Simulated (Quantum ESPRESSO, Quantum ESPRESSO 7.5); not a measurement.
# graphene, 2 layers, AB stacking against a metal electrode: a series in the charge of the slab

Aim: how the results for graphene, 2 layers, AB stacking against a metal electrode change with the charge of the slab.

Calculated with Quantum ESPRESSO 7.5; plane-wave DFT, PBE, GBRV ultrasoft pseudopotentials (geometry by pw.x at PBE-D3(BJ), GBRV ultrasoft).

## Step 1: The starting structure

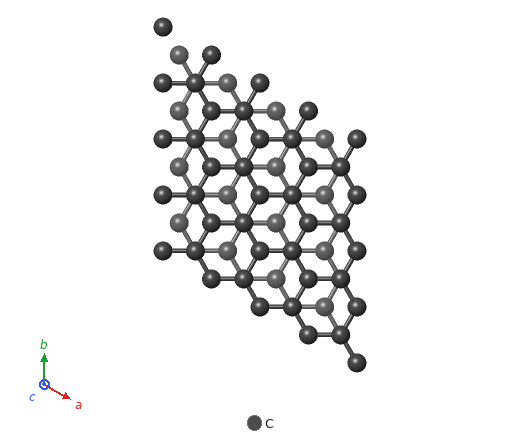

Start, viewed from above; carbon dark grey. 4×4×1 cells are drawn. Bonds to atoms that aren't drawn are left out. Some periodic images of atoms are drawn too.

The cell holds 4 atoms: 4 C. Its edges and angles: a = 2.467 Å, b = 2.467 Å, c = 19.200 Å, α = 90.0°, β = 90.0°, γ = 120.0°. It derives from C. Vacuum lies along c.

Set-up: The slab is relaxed neutral under PBE-D3(BJ), then held. ESM with bc3: vacuum below and a metal electrode about 6 Å above the top atoms. Fermi-Dirac smearing of 0.004 Ry and a dense mesh. Charges are set per cell from the starting area.

Members 2, 3, 4.5, 6, 7 and 8 took the same steps and show in the table alone.

## Step 2: Relaxing cell and ions of the reference

What the set-up leaves free in this member is relaxed.

Input file ref.relax.in:

```
&control
  prefix = 'ref.relax'
  outdir = './out'
  pseudo_dir = './pseudo'
  nstep = 80
  forc_conv_thr = 0.0004
  calculation = 'vc-relax'
  etot_conv_thr = 1e-06
/
&system
  ibrav = 0
  nat = 4
  ntyp = 1
  ecutwfc = 50
  ecutrho = 250
  vdw_corr = 'grimme-d3'
  dftd3_version = 4
  occupations = 'smearing'
  smearing = 'fd'
  degauss = 0.004
/
&electrons
  conv_thr = 1e-09
  mixing_beta = 0.4
  electron_maxstep = 120
  mixing_mode = 'plain'
/
&ions
/
&cell
  cell_dofree = '2Dxy'
  press_conv_thr = 0.3
/
ATOMIC_SPECIES
  C   12.0110  c_pbe_v1.2.uspp.F.UPF
CELL_PARAMETERS angstrom
  2.46700000000000 0.00000000000000 0.00000000000000
  -1.23350000000000 2.13648467113621 0.00000000000000
  0.00000000000000 0.00000000000000 19.20000000000000
ATOMIC_POSITIONS crystal
  C   0.666666666700 0.333333333300 0.416666666667
  C   0.333333333300 0.666666666700 0.416666666667
  C   0.000000000000 0.000000000000 0.583333333333
  C   0.666666666700 0.333333333300 0.583333333333
K_POINTS automatic
  12 12 1 0 0 0
```

Run with:

```bash
OMP_NUM_THREADS=1 mpirun -n 4 pw.x -nk 4 -in ref.relax.in > ref.relax.out
```

Log:

```text
Program PWSCF v.7.5 starts
[citation notice left out]

     Parallel version (MPI & OpenMP), running on       4 processor cores
     Number of MPI processes:                 4
     Threads/MPI process:                     1

     MPI processes distributed on     1 nodes
[...]
Current dimensions of program PWSCF are:
     Max number of different atomic species (ntypx) = 10
     Max number of k-points (npk) =  40000
     Max angular momentum in pseudopotentials (lmaxx) =  4
     Message from routine setup:
     using ibrav=0 with symmetry is DISCOURAGED, use correct ibrav instead

     K-points division:     npool     =       4
     Subspace diagonalization in iterative solution of the eigenvalue problem:
     a serial algorithm will be used

     G-vector sticks info
     --------------------
     sticks:   dense  smooth     PW     G-vecs:    dense   smooth      PW
     Sum         379     301     91                45657    32731    5787

     Using Slab Decomposition

     bravais-lattice index     =            0
     lattice parameter (alat)  =       4.6620  a.u.
     unit-cell volume          =     682.9152 (a.u.)^3
     number of atoms/cell      =            4
     number of atomic types    =            1
     number of electrons       =        16.00
     number of Kohn-Sham states=           12
     kinetic-energy cutoff     =      50.0000  Ry
     charge density cutoff     =     250.0000  Ry
     scf convergence threshold =      1.0E-09
     mixing beta               =       0.4000
     number of iterations used =            8  plain     mixing
     energy convergence thresh.=      1.0E-06
     force convergence thresh. =      4.0E-04
     press convergence thresh. =      3.0E-01
     Exchange-correlation= SLA  PW   PBE  PBE
                           (   1   4   3   4   0   0   0)
     nstep                     =           80

     celldm(1)=   4.661954  celldm(2)=   0.000000  celldm(3)=   0.000000
     celldm(4)=   0.000000  celldm(5)=   0.000000  celldm(6)=   0.000000

     crystal axes: (cart. coord. in units of alat)
               a(1) = (   1.000000   0.000000   0.000000 )
               a(2) = (  -0.500000   0.866025   0.000000 )
               a(3) = (   0.000000   0.000000   7.782732 )

     reciprocal axes: (cart. coord. in units 2 pi/alat)
               b(1) = (  1.000000  0.577350 -0.000000 )
               b(2) = (  0.000000  1.154701  0.000000 )
               b(3) = (  0.000000 -0.000000  0.128490 )

     PseudoPot. # 1 for C  read from file:
     ./pseudo/c_pbe_v1.2.uspp.F.UPF
     Pseudo is Ultrasoft + core correction, Zval =  4.0
     Generated by new atomic code, or converted to UPF format
     Using radial grid of  721 points,  4 beta functions with:
                l(1) =   0
                l(2) =   0
                l(3) =   1
                l(4) =   1
     Q(r) pseudized with  8 coefficients,  rinner =    1.100   1.100   1.100

     atomic species   valence    mass     pseudopotential
     C                 4.00    12.01100     C ( 1.00)

     12 Sym. Ops., with inversion, found ( 6 have fractional translation)

   Cartesian axes

     site n.     atom                  positions (alat units)
         1        C      tau(   1) = (   0.5000000   0.2886751   3.2428050  )
         2        C      tau(   2) = (  -0.0000000   0.5773503   3.2428050  )
         3        C      tau(   3) = (   0.0000000   0.0000000   4.5399270  )
         4        C      tau(   4) = (   0.5000000   0.2886751   4.5399270  )

     --------------------------------------------
     DFT-D3 Dispersion Correction (3-body terms):
     --------------------------------------------
       Reference C6 values for interpolation:

         atom   Coordination number   C6
         C          0.000            98.23
         C          0.987            86.49
         C          1.998            58.72
         C          2.999            51.56
         C          3.984            36.41

       Values used:

         atom   Coordination number  R0_AB[au]  C6      C8
         C          3.314            2.750     48.29   1396.52
         C          3.314            2.750     48.30   1396.78
         C          3.314            2.750     48.30   1396.78
         C          3.314            2.750     48.29   1396.52

         Molecular C6 ( Ry / a.u.^6 ) =       772.65

     number of k points=    19  Fermi-Dirac smearing, width (Ry)=  0.0040
                       cart. coord. in units 2pi/alat
        k(    1) = (   0.0000000   0.0000000   0.0000000), wk =   0.0138889
        k(    2) = (   0.0000000   0.0962250   0.0000000), wk =   0.0833333
        k(    3) = (   0.0000000   0.1924501   0.0000000), wk =   0.0833333
        k(    4) = (   0.0000000   0.2886751   0.0000000), wk =   0.0833333
        k(    5) = (   0.0000000   0.3849002   0.0000000), wk =   0.0833333
        k(    6) = (   0.0000000   0.4811252   0.0000000), wk =   0.0833333
        k(    7) = (   0.0000000  -0.5773503   0.0000000), wk =   0.0416667
        k(    8) = (   0.0833333   0.1443376   0.0000000), wk =   0.0833333
        k(    9) = (   0.0833333   0.2405626   0.0000000), wk =   0.1666667
        k(   10) = (   0.0833333   0.3367877   0.0000000), wk =   0.1666667
[...]
k(   19) = (   0.3333333   0.5773503   0.0000000), wk =   0.0277778

     Dense  grid:    45657 G-vectors     FFT dimensions: (  24,  24, 192)

     Smooth grid:    32731 G-vectors     FFT dimensions: (  24,  24, 180)

     Estimated max dynamical RAM per process >      43.26 MB

     Estimated total dynamical RAM >     139.59 MB

     Initial potential from superposition of free atoms

     starting charge      15.9998, renormalised to      16.0000

     negative rho (up, down):  1.766E-04 0.000E+00
     Starting wfcs are   16 randomized atomic wfcs

     total cpu time spent up to now is        2.6 secs

     per-process dynamical memory:    37.9 Mb

     Self-consistent Calculation

     iteration #  1     ecut=    50.00 Ry     beta= 0.40
     Davidson diagonalization with overlap
     ethr =  1.00E-02,  avg # of iterations =  2.7

     negative rho (up, down):  9.522E-05 0.000E+00

     total cpu time spent up to now is        3.4 secs

     total energy              =     -46.01180385 Ry
     estimated scf accuracy    <       0.36610421 Ry

     iteration #  2     ecut=    50.00 Ry     beta= 0.40
[...]
negative rho (up, down):  1.173E-04 0.000E+00

[...]
total energy              =     -45.98109899 Ry
     estimated scf accuracy    <       0.08040525 Ry

[...]
-19.8941 -19.7575  -8.3895  -7.4769  -3.3662  -3.3662  -3.3581  -3.3581
     3.0816   3.4889   4.1649   5.5263

          k =-0.0000 0.0963 0.0000 (  4065 PWs)   bands (ev):

   -19.7295 -19.5943  -8.1909  -7.2844  -4.0197  -4.0048  -3.7072  -3.6948
     3.3030   3.7123   4.3905   5.7500

          k =-0.0000 0.1926 0.0000 (  4087 PWs)   bands (ev):

   -19.2374 -19.1064  -7.6001  -6.7125  -5.6630  -5.6344  -4.5030  -4.4851
     3.9668   4.3813   5.0672   6.4194

          k =-0.0000 0.2889 0.0000 (  4083 PWs)   bands (ev):

   -18.4237 -18.2995  -7.7680  -7.7235  -6.6341  -5.7825  -5.3848  -5.3636
     5.0691   5.4809   6.1925   6.7655

          k =-0.0000 0.3852 0.0000 (  4097 PWs)   bands (ev):

   -17.3006 -17.1857  -9.9778  -9.9177  -6.1194  -6.0962  -5.3377  -4.5518
     4.3720   4.7947   6.5937   7.0453

          k =-0.0000 0.4815 0.0000 (  4097 PWs)   bands (ev):

   -15.8988 -15.7966 -12.0836 -12.0103  -6.5928  -6.5687  -3.8505  -3.2132
     2.2228   2.6909   7.0747   7.2451

[...]
the Fermi energy is    -0.3353 ev

!    total energy              =     -45.99527807 Ry
     estimated scf accuracy    <          2.6E-14 Ry
     smearing contrib. (-TS)   =      -0.00015882 Ry
     internal energy E=F+TS    =     -45.99511925 Ry

     The total energy is F=E-TS. E is the sum of the following terms:
     one-electron contribution =    -494.81403646 Ry
     hartree contribution      =     251.03833178 Ry
     xc contribution           =     -14.54155017 Ry
     ewald contribution        =     212.35639864 Ry
     DFT-D3 Dispersion         =      -0.03426303 Ry

     convergence has been achieved in   7 iterations

     negative rho (up, down):  1.610E-05 0.000E+00

     Forces acting on atoms (cartesian axes, Ry/au):

     atom    1 type  1   force =    -0.00000000    0.00000000   -0.00001862
     atom    2 type  1   force =     0.00000000    0.00000000    0.00004387
     atom    3 type  1   force =     0.00000000    0.00000000   -0.00004387
     atom    4 type  1   force =     0.00000000   -0.00000000    0.00001862

     Total force =     0.000067     Total SCF correction =     0.000001

     Computing stress (Cartesian axis) and pressure

     negative rho (up, down):  1.610E-05 0.000E+00
          total   stress  (Ry/bohr**3)                   (kbar)     P=        0.00
   0.00000083   0.00000000   0.00000000            0.12        0.00        0.00
   0.00000000   0.00000083   0.00000000            0.00        0.12        0.00
  -0.00000000  -0.00000000  -0.00000165           -0.00       -0.00       -0.24

     Energy error            =      2.5E-07 Ry
     Gradient error          =      4.4E-05 Ry/Bohr
     Cell gradient error     =      1.2E-01 kbar

     bfgs converged in  12 scf cycles and  11 bfgs steps
     (criteria: energy <  1.0E-06 Ry, force <  4.0E-04 Ry/Bohr, cell <  3.0E-01 kbar)

     End of BFGS Geometry Optimization

     Final enthalpy           =     -45.9952780708 Ry

     File ./out/ref.relax.bfgs deleted, as requested
Begin final coordinates
     new unit-cell volume =    681.92244 a.u.^3 (   101.05048 Ang^3 )
     density =      0.78950 g/cm^3

CELL_PARAMETERS (angstrom)
   2.465206253   0.000000000   0.000000000
  -1.232603127   2.134931241   0.000000000
   0.000000000   0.000000000  19.200000000

ATOMIC_POSITIONS (crystal)
C                0.6666666667        0.3333333333        0.4115533929
C                0.3333333333        0.6666666667        0.4115140473
C               -0.0000000000       -0.0000000000        0.5884859527
C                0.6666666667        0.3333333333        0.5884466071
End final coordinates

[...]
Final scf calculation at the relaxed structure.
     The G-vectors are recalculated for the final unit cell
     Results may differ from those at the preceding step.

     G-vector sticks info
     --------------------
     sticks:   dense  smooth     PW     G-vecs:    dense   smooth      PW
     Sum         379     301     91                45573    32671    5787

     Using Slab Decomposition

     bravais-lattice index     =            0
     lattice parameter (alat)  =       4.6620  a.u.
     unit-cell volume          =     681.9224 (a.u.)^3
     number of atoms/cell      =            4
     number of atomic types    =            1
     number of electrons       =        16.00
     number of Kohn-Sham states=           12
     kinetic-energy cutoff     =      50.0000  Ry
     charge density cutoff     =     250.0000  Ry
     scf convergence threshold =      1.0E-11
     mixing beta               =       0.4000
     number of iterations used =            8  plain     mixing
     press convergence thresh. =      3.0E-01
     Exchange-correlation= SLA  PW   PBE  PBE
                           (   1   4   3   4   0   0   0)

     celldm(1)=   4.661954  celldm(2)=   0.000000  celldm(3)=   0.000000
     celldm(4)=   0.000000  celldm(5)=   0.000000  celldm(6)=   0.000000

     crystal axes: (cart. coord. in units of alat)
               a(1) = (   0.999273   0.000000   0.000000 )
               a(2) = (  -0.499636   0.865396   0.000000 )
               a(3) = (   0.000000   0.000000   7.782732 )

     reciprocal axes: (cart. coord. in units 2 pi/alat)
               b(1) = (  1.000728  0.577770 -0.000000 )
               b(2) = ( -0.000000  1.155541  0.000000 )
               b(3) = (  0.000000 -0.000000  0.128490 )

     PseudoPot. # 1 for C  read from file:
     ./pseudo/c_pbe_v1.2.uspp.F.UPF
     Pseudo is Ultrasoft + core correction, Zval =  4.0
     Generated by new atomic code, or converted to UPF format
     Using radial grid of  721 points,  4 beta functions with:
                l(1) =   0
                l(2) =   0
                l(3) =   1
                l(4) =   1
     Q(r) pseudized with  8 coefficients,  rinner =    1.100   1.100   1.100

     atomic species   valence    mass     pseudopotential
     C                 4.00    12.01100     C ( 1.00)

     12 Sym. Ops., with inversion, found ( 6 have fractional translation)

   Cartesian axes

     site n.     atom                  positions (alat units)
         1        C      tau(   1) = (   0.4996365   0.2884652   3.2030098  )
         2        C      tau(   2) = (  -0.0000000   0.5769305   3.2027036  )
         3        C      tau(   3) = (  -0.0000000  -0.0000000   4.5800285  )
         4        C      tau(   4) = (   0.4996365   0.2884652   4.5797223  )

     --------------------------------------------
     DFT-D3 Dispersion Correction (3-body terms):
     --------------------------------------------
       Reference C6 values for interpolation:

         atom   Coordination number   C6
         C          0.000            98.23
         C          0.987            86.49
         C          1.998            58.72
         C          2.999            51.56
         C          3.984            36.41

       Values used:

         atom   Coordination number  R0_AB[au]  C6      C8
         C          3.314            2.750     48.29   1396.61
         C          3.314            2.750     48.29   1396.71
         C          3.314            2.750     48.29   1396.71
         C          3.314            2.750     48.29   1396.61

         Molecular C6 ( Ry / a.u.^6 ) =       772.65

     number of k points=    19  Fermi-Dirac smearing, width (Ry)=  0.0040
                       cart. coord. in units 2pi/alat
        k(    1) = (   0.0000000   0.0000000   0.0000000), wk =   0.0138889
        k(    2) = (  -0.0000000   0.0962951   0.0000000), wk =   0.0833333
        k(    3) = (  -0.0000000   0.1925901   0.0000000), wk =   0.0833333
        k(    4) = (  -0.0000000   0.2888852   0.0000000), wk =   0.0833333
        k(    5) = (  -0.0000000   0.3851802   0.0000000), wk =   0.0833333
        k(    6) = (  -0.0000000   0.4814753   0.0000000), wk =   0.0833333
        k(    7) = (   0.0000000  -0.5777704   0.0000000), wk =   0.0416667
        k(    8) = (   0.0833940   0.1444426   0.0000000), wk =   0.0833333
        k(    9) = (   0.0833940   0.2407377   0.0000000), wk =   0.16
```

Wall time 1.7 min (4 MPI ranks of Intel Xeon at 2.70GHz, shared host); peak memory 0.37 GiB; 6.8 min of CPU time.

The steps of the relaxation:

```csv
step,energy less that of the first step (eV),largest force (eV/Å),volume (Å³)
1,0.0000,0.0627,101.20
2,-0.0003,0.0489,101.08
3,-0.0007,0.0505,100.96
4,-0.0012,0.0620,100.85
5,-0.0018,0.0669,100.80
6,-0.0027,0.0683,100.76
7,-0.0041,0.0645,100.75
8,-0.0057,0.0526,100.79
9,-0.0073,0.0281,100.89
10,-0.0077,0.0078,101.00
11,-0.0077,0.0033,101.04
12,-0.0077,0.0011,101.05
13,-0.0077,0.0011,101.05
```

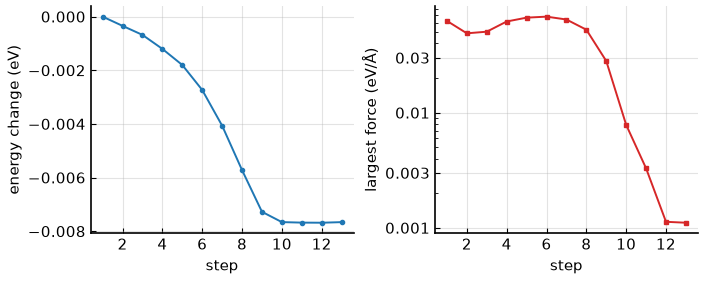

Energy and largest force along the relaxation.

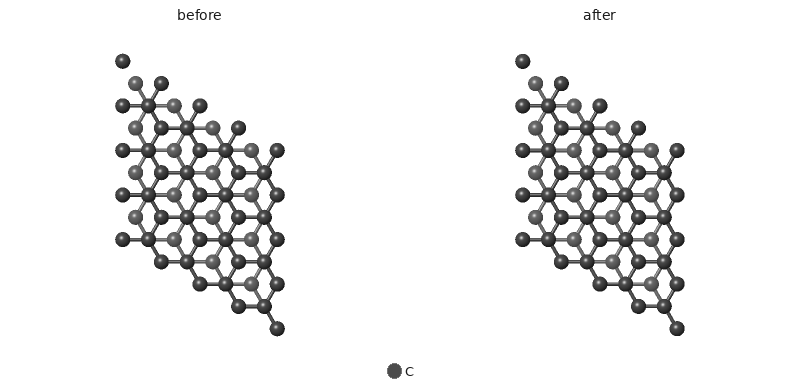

The structure before and after the relaxation, drawn at the same scale. Bonds to atoms that aren't drawn are left out.

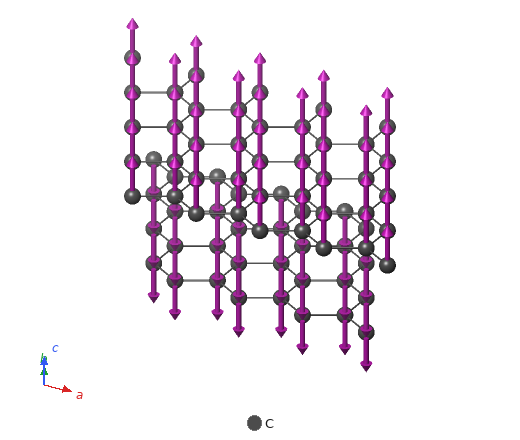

Displacements in the relaxation, exaggerated, measured against the changing cell; the longest in the cell stands for 0.10 Å. Bonds to atoms that aren't drawn are left out. 4×4×1 cells are drawn. Some periodic images of atoms are drawn too.

```csv
cell as run,before,after,change
a (Å),2.467,2.465,-0.1 %
b (Å),2.467,2.465,-0.1 %
```

The atoms that moved most (Å, along periodic axes as changes of fractional coordinates times the final cell, across vacuum about the mean position):

```csv
atom,dx,dy,dz,length
C3,0.000,0.000,0.099,0.099
C2,0.000,0.000,-0.099,0.099
C1,0.000,0.000,-0.098,0.098
C4,0.000,0.000,0.098,0.098
```

Final coordinates:

```cif
data_structure
_symmetry_space_group_name_H-M 'P 1'
_symmetry_Int_Tables_number 1
_cell_length_a 2.4652
_cell_length_b 2.4652
_cell_length_c 19.2000
_cell_angle_alpha 90.000
_cell_angle_beta 90.000
_cell_angle_gamma 120.000
_cell_volume 101.05
loop_
_atom_site_label
_atom_site_type_symbol
_atom_site_fract_x
_atom_site_fract_y
_atom_site_fract_z
_atom_site_occupancy
C1 C 0.66667 0.33333 0.41155 1
C2 C 0.33333 0.66667 0.41151 1
C3 C 0.00000 0.00000 0.58849 1
C4 C 0.66667 0.33333 0.58845 1
```

 The last row is no step: it is a fresh SCF in the final cell with a new plane-wave basis, +0 meV from the row before.

Numbers from this step:

* free energy: -625.7976 eV
* energy at zero smearing: -625.7965 eV
* Fermi energy: -0.3353 eV

(Part 1 of 3 ends here.)

[Logs are printed without paths, hosts, clocks, repeated set-up lines and the standing remarks that a program may print on its own settings, such as how far it seeks lower states.]

[Hosts, paths, dates, database ids (printed as entryN), source tags and the programs' standing remarks are cut or masked in the printed files.]

[Maps of the electrostatic potential energy from the unnamed code leave out the sawtooth potential of an applied field or a dipole correction, so their vacuum need not be flat; planar profiles and work functions include it.]
